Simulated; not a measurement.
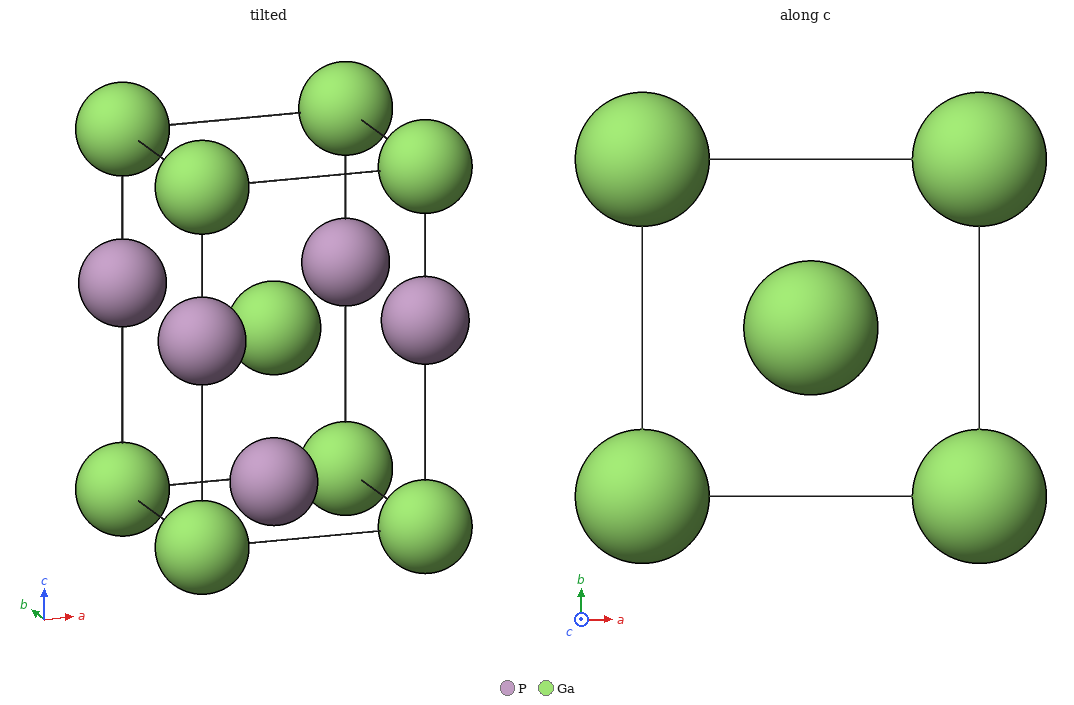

Shown here is a spheres-only view of the crystal, taken slightly off an axis and along the c axis. The edges of the conventional unit cell are marked. Cell: a = 3.56 Å, b = 3.56 Å, c = 5.61 Å, α = 90.00°, β = 90.00°, γ = 90.00°.

Origin: a generated cell, made by putting these elements into a known structure type (the compound may or may not exist in this form); unrelaxed. The program was used for an electronic-structure calculation on it.

### Summary of the structure:

It has the composition GaP. It is body-centred tetragonal, space group I4mm (No. 107). Counting shared atoms by their share gives 2 Ga, 2 P, or 4 atoms. P is coordinated by five Ga in a distorted square pyramidal arrangement at about 2.4 to 2.6 Å. Ga bonds to five P in a distorted square pyramidal arrangement at about 2.4 to 2.6 Å.

Level of theory and settings: DFT, PAW plane waves, PBE, spin-orbit, wavefunction cutoff 420 eV, k-points about 0.25 Å⁻¹ apart, Fermi-Dirac smearing of 0.1 eV, no moments seeded, so the run stays non-magnetic, spinor wavefunctions.

### Is it conducting or gapped at this level?

A metal: bands cross the Fermi level.

### What net charge does each kind of atom have (Bader)?

Ga +0.78 e; P -0.78 e.

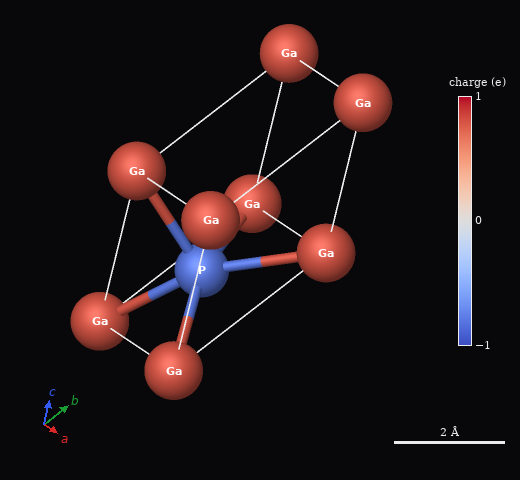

The atoms coloured by those charges. The run's cell of 2 atoms is drawn, so axes and origin can differ from the first picture.

### Is this the optimised geometry for these settings?

No. The largest force is 0.09 eV/Å, on Ga and P. The pressure is 0.3 GPa. The stress isn't hydrostatic: its largest component is 3.8 GPa in size.

Time and hardware: the run behind this (2 atoms in its input) took 19 s of wall time on 2 threads (processor not recorded). The program was a development build.
